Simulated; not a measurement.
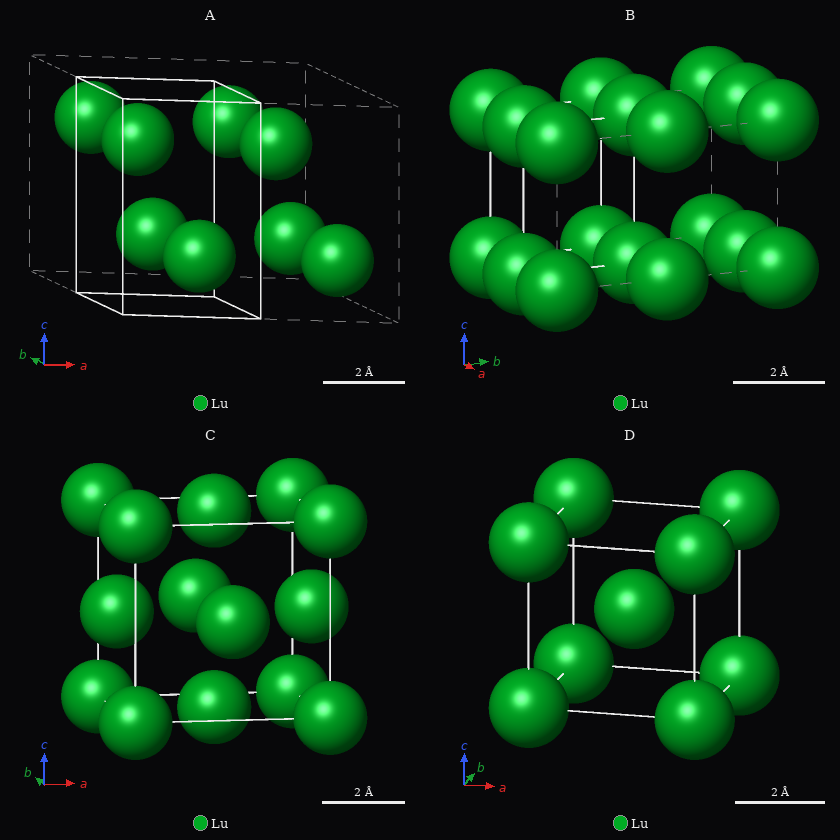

Four structures of Lu, each relaxed to rest (conventional cells in solid outline, small ones repeated, each panel with its own scale). Method: DFT PBE, scalar-relativistic, plane waves, PAW, without spin polarisation.

### Give the type and space group of each panel.

A: hexagonal close-packed (Mg type), P6_3/mmc; B: simple hexagonal, P6/mmm; C: face-centred cubic (Cu type), Fm-3m; D: body-centred cubic (W type), Im-3m.

### Which of these is lowest in energy, and how far above it do the others lie?

A, then C (+42 meV/atom), D (+143 meV/atom) and B (+492 meV/atom), energies at zero smearing.

### Collect the results in a table.

| panel | structure | E − E(lowest) (meV/atom) | volume (Å³/atom) | gap (eV) |
| --- | --- | --- | --- | --- |
| A | P6_3/mmc | 0 | 29.1 | metal |
| C | Fm-3m | 42 | 28.9 | metal |
| D | Im-3m | 143 | 29.6 | metal |
| B | P6/mmm | 492 | 31.0 | metal |

Some of these may be structure types tried for this composition rather than known phases, and the most stable form need not be among them. Gaps are taken on the k-mesh, the band path or extra points of each run.

Wall time of the runs: PBE single point (2 runs), 7 to 10 s each on 2 threads; PBE cell relaxation (2 runs), 24 to 62 s each on 1 to 2 threads. They ran on Arm Neoverse V2 (where recorded). Each time covers all that its run computed. Some hosts were shared, so the times are rough. The program was a development build.
